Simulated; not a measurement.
## Two runs on TlI

System: TlI (P4/mmm, 2 atoms in the cell).
Method of run 1: DFT, PBE, plane waves, PAW, no spin polarisation.

The structure was built on a prototype by a generator. The geometry comes from this level: r2SCAN (a point of a series of strains). Text and figures count atoms from 1; the logs count them from 0 in places.

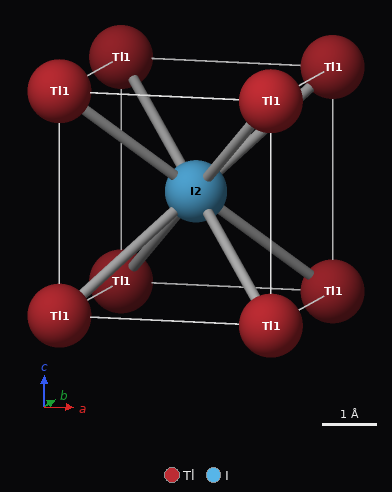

**Figure 1.** The input geometry (ball-and-stick view of the cell of the calculation, seen slightly off an axis; atoms are numbered from 1 in the order of the input). Near neighbours in the crystal (not all of them lie inside the picture): Tl has 8 I at 3.60 Å; I has 8 Tl at 3.60 Å.

The input, run 1:
```yaml
crystal:
  lattice:
    - [4.1108746255, 0.0, 0.0]
    - [0.0, 4.1108746255, 0.0]
    - [0.0, 0.0, 4.2441406417]
  atoms:
    - { symbol: Tl, position: [0.0, 0.0, 0.0] }
    - { symbol: I, position: [0.5, 0.5, 0.5] }
kpoints:
  mp_grid: { grid: [6, 6, 6] }
  band_path:
    path:
      - [0.0, 0.0, 0.0]
      - [0.0, 0.5, 0.0]
      - [0.5, 0.5, 0.0]
      - [0.5, 0.5, 0.5]
      - [0.0, 0.0, 0.5]
    npoints: 1
hamiltonian:
  xc: pbe
scf:
  occupations: { method: fermi_dirac, width: 0.02 }
  n_extra_bands: 4
output:
  forces: true
  stress: true
  eigenvalues: true
```

Launched with:
```bash
dft run input.yaml --threads 4 --pin off --max-ram 3686MiB --backend cpu --events-out ev --progress --plain --runs-dir out
```

Hardware: 4 threads of Arm Neoverse N1, 16 GiB of memory available, shared host.

Output, shortened to warnings, some set-up lines, iterations and results (run 1):
```
Basis set: ecut = 420 eV, 1391 PW (Γ), exchange–correlation on 60×60×60 points (8 copies of the dense FFT grid, shifted against one another)
Symmetry: 16 space group operations
k-points: 40 of 216
Initial density: superposition of atomic densities (neutral atoms: chi_scale 0, normalization atom), corrected by the library's trained network
[...]
SCF iter   1: F=—  HF=-18958.280040 eV  |F-HF|=—  |Δ(HF+E_count)|=         —  Δρ=6.30e-4  dr2=4.53e-4  ethr=1.77e-3  ⟨swp⟩=7.3  Hψ=4130  notcnv=0
SCF iter   2: F=—  HF=-18958.278613 eV  |F-HF|=—  |Δ(HF+E_count)|=   1.43e-3  Δρ=4.08e-4  dr2=1.95e-4  ethr=1.51e-6  ⟨swp⟩=3.0  Hψ=1943  notcnv=0
SCF iter   3: F=—  HF=-18958.278623 eV  |F-HF|=—  |Δ(HF+E_count)|=   1.00e-5  Δρ=1.56e-4  dr2=1.58e-5  ethr=6.51e-7  ⟨swp⟩=2.3  Hψ=1353  notcnv=0
SCF iter   4: F=—  HF=-18958.278654 eV  |F-HF|=—  |Δ(HF+E_count)|=   3.09e-5  Δρ=5.74e-5  dr2=2.22e-6  ethr=5.27e-8  ⟨swp⟩=2.0  Hψ=1160  notcnv=0
SCF iter   5: F=—  HF=-18958.278655 eV  |F-HF|=—  |Δ(HF+E_count)|=   9.80e-7  Δρ=1.36e-5  dr2=1.23e-7  ethr=7.41e-9  ⟨swp⟩=2.0  Hψ=1360  notcnv=0
SCF iter   6: F=-18958.278655 eV  HF=-18958.278655 eV  |F-HF|=1.14e-9  |Δ(HF+E_count)|=   2.40e-8  Δρ=2.08e-6  dr2=2.47e-9  ethr=3.33e-10  ⟨swp⟩=6.0  Hψ=3179  notcnv=0
SCF 1 converged in 6 iterations: F = -18958.278655 eV  dr2 = 2.47e-9
NSCF: frozen V_eff on 5 k-points
SCF converged after 6 iterations
Free energy (F): -18958.278655 eV
Harris-Foulkes:  -18958.278655 eV  (|F-HF|=1.14e-9)
Internal energy: -18958.278655 eV  (E = F + TS)
E sigma→0 (E₀):  -18958.278655 eV
Fermi energy:    7.411400 eV
--- Per-component energies (eV) ---
  E_band       = -381.556108
  E_kinetic    = 520.763162
  E_local      = -2832.378939  (includes V_loc(G=0)·N_el)
  E_nonlocal   = 226.933107
  E_hartree    = 1329.957137
  E_xc         = -359.458831
  E_vxc        = -271.203774  (∫ρ·V_xc dr)
  E_paw        = -14978.085035  (= ΣΔE_a)
  E_vpaw       = -685.581625  (= ΣTr[D̂ρ^β])
  E_aug_tail   = 0.000009  (compensation charges beyond the density's cutoff)
  E_ewald      = -2866.009265
  E_smearing   = -0.000000  (= −TS)
  E_closure    = 0.000000  (closes the sum)
  Σ components = -18958.278655   (vs F -18958.278655, Δ=0.00e0)
--- Forces (eV/Å), atoms counted from 1 ---
  atom   1  Tl    -0.00000000    -0.00000000     0.00000000
  atom   2  I      0.00000000     0.00000000     0.00000000
  max |Σ_I F_I| component: 1.38e-30 eV/Å
--- Stress (GPa, compression-positive) ---
        2.229544       0.000000       0.000000
        0.000000       2.229544       0.000000
        0.000000       0.000000       1.441062
  P = ⅓ Tr σ = 1.9667 GPa (19.667 kbar)
```

For run 2 the input was changed thus:
```diff
-  xc: pbe
+  xc: r2scan
-  occupations: { method: fermi_dirac, width: 0.02 }
+  occupations: { method: fixed }
```

What does this change do to the results?

The total energies belong to different methods, so their difference says nothing on which is more stable or more accurate. The gap on the mesh goes from 1.41 to 1.73 eV. The pressure goes from 1.97 to 1.53 GPa. The functional changes from PBE to r2SCAN. The number of SCF iterations is the same. The default cutoff goes from 420 to 500 eV with the change. The plane waves at Γ go from 1391 to 1847.

Output, shortened to warnings, some set-up lines, iterations and results (run 2):
```
Basis set: ecut = 500 eV, 1847 PW (Γ), exchange–correlation on 120×120×128 points (64 copies of the dense FFT grid, shifted against one another)
Symmetry: 16 space group operations
k-points: 40 of 216
Initial density: superposition of atomic densities (neutral atoms: chi_scale 0, normalization atom), corrected by the library's trained network
[...]
SCF iter   1: F=—  HF=-18988.059741 eV  |F-HF|=—  |Δ(HF+E_count)|=         —  Δρ=5.64e-3  dr2=1.98e-2  dr2_τ=2.96e-3  ethr=1.77e-3  ⟨swp⟩=5.0  Hψ=3332  notcnv=0  defer=72
SCF iter   2: F=—  HF=-18988.054576 eV  |F-HF|=—  |Δ(HF+E_count)|=   5.16e-3  Δρ=1.94e-3  dr2=2.59e-3  dr2_τ=3.65e-4  ethr=6.59e-5  ⟨swp⟩=2.7  Hψ=1556  notcnv=0  defer=78
SCF iter   3: F=—  HF=-18988.054267 eV  |F-HF|=—  |Δ(HF+E_count)|=   3.10e-4  Δρ=4.50e-4  dr2=1.97e-4  dr2_τ=5.40e-6  ethr=8.64e-6  ⟨swp⟩=2.1  Hψ=1206  notcnv=0  defer=77
SCF iter   4: F=—  HF=-18988.054363 eV  |F-HF|=—  |Δ(HF+E_count)|=   9.64e-5  Δρ=1.02e-4  dr2=6.43e-6  dr2_τ=2.47e-7  ethr=6.56e-7  ⟨swp⟩=2.0  Hψ=1241  notcnv=0  defer=77
SCF iter   5: F=—  HF=-18988.054361 eV  |F-HF|=—  |Δ(HF+E_count)|=   1.72e-6  Δρ=2.61e-5  dr2=5.28e-7  dr2_τ=1.56e-8  ethr=2.14e-8  ⟨swp⟩=2.0  Hψ=1359  notcnv=0  defer=68
SCF iter   6: F=-18988.054362 eV  HF=-18988.054362 eV  |F-HF|=3.15e-8  |Δ(HF+E_count)|=   2.19e-7  Δρ=6.82e-6  dr2=2.58e-8  dr2_τ=1.42e-9  ethr=3.33e-10  ⟨swp⟩=8.6  Hψ=4476  …
SCF 1 converged in 6 iterations: F = -18988.054362 eV  dr2 = 2.58e-8
NSCF: frozen V_eff on 5 k-points
SCF converged after 6 iterations
Free energy (F): -18988.054362 eV
Harris-Foulkes:  -18988.054362 eV  (|F-HF|=3.15e-8)
Internal energy: -18988.054362 eV  (E = F + TS)
E sigma→0 (E₀):  -18988.054362 eV
Fermi energy:    6.459303 eV
--- Per-component energies (eV) ---
  E_band       = -402.863670
  E_kinetic    = 521.491213
  E_local      = -2835.576551  (includes V_loc(G=0)·N_el)
  E_nonlocal   = 227.463190
  E_hartree    = 1331.994974
  E_xc         = -340.585574
  E_vxc        = -297.322196  (∫ρ·V_xc dr)
  E_paw        = -15027.945149  (= ΣΔE_a)
  E_vpaw       = -703.077158  (= ΣTr[D̂ρ^β])
  E_aug_tail   = -0.000014  (compensation charges beyond the density's cutoff)
  E_vtau       = 20.170591  (kinetic-family band-sum trace: ∫τ·v_τ [+ j·A + Jᵃ·Aᵃ] dr)
  E_ewald      = -2866.009265
  E_core_change = 1.112814  (= ΣΔE_core)
  E_smearing   = -0.000000  (= −TS)
  E_closure    = -0.000000  (closes the sum)
  Σ components = -18988.054362   (vs F -18988.054362, Δ=0.00e0)
--- Forces (eV/Å), atoms counted from 1 ---
  atom   1  Tl     0.00000000     0.00000000     0.00000000
  atom   2  I      0.00000000     0.00000000     0.00000000
  max |Σ_I F_I| component: 0.00e0 eV/Å
--- Stress (GPa, compression-positive) ---
        1.813205       0.000000       0.000000
        0.000000       1.813205       0.000000
        0.000000       0.000000       0.953449
  P = ⅓ Tr σ = 1.5266 GPa (15.266 kbar)
```

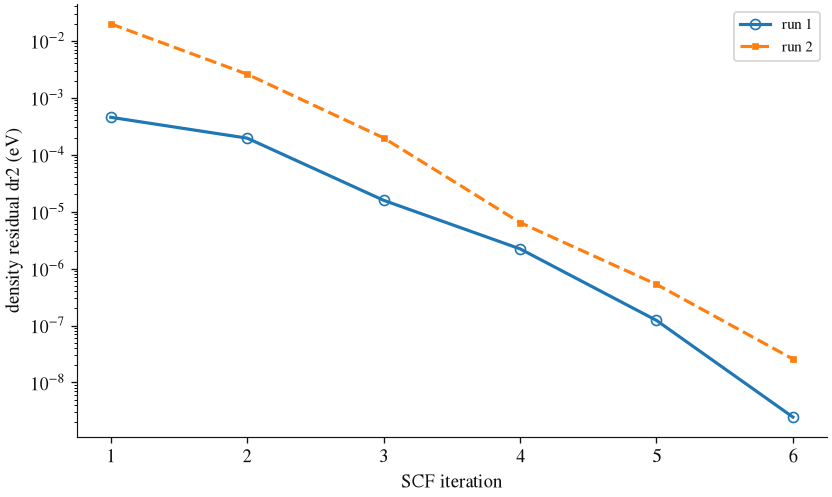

**Figure 2.** Convergence of the two runs: density residual dr2 against the SCF iteration. Run 1 takes 6 iterations in all, and run 2 takes 6.

The two runs side by side:

| quantity | run 1 | run 2 |
| --- | --- | --- |
| outcome | converged | converged |
| free energy per atom (eV) | −9479.1393 | −9494.0272 |
| gap on the mesh (eV) | 1.41 | 1.73 |
| pressure (GPa) | 1.97 | 1.53 |
| largest force (eV/Å) | 0.000 | 0.000 |
| SCF iterations | 6 | 6 |
| irreducible k-points | 40 | 40 |
| plane waves at Γ | 1391 | 1847 |
| wall time (shared host) | 1.9 s | 4.1 s |

For both runs: Spin–orbit coupling is left out, which matters for Tl.
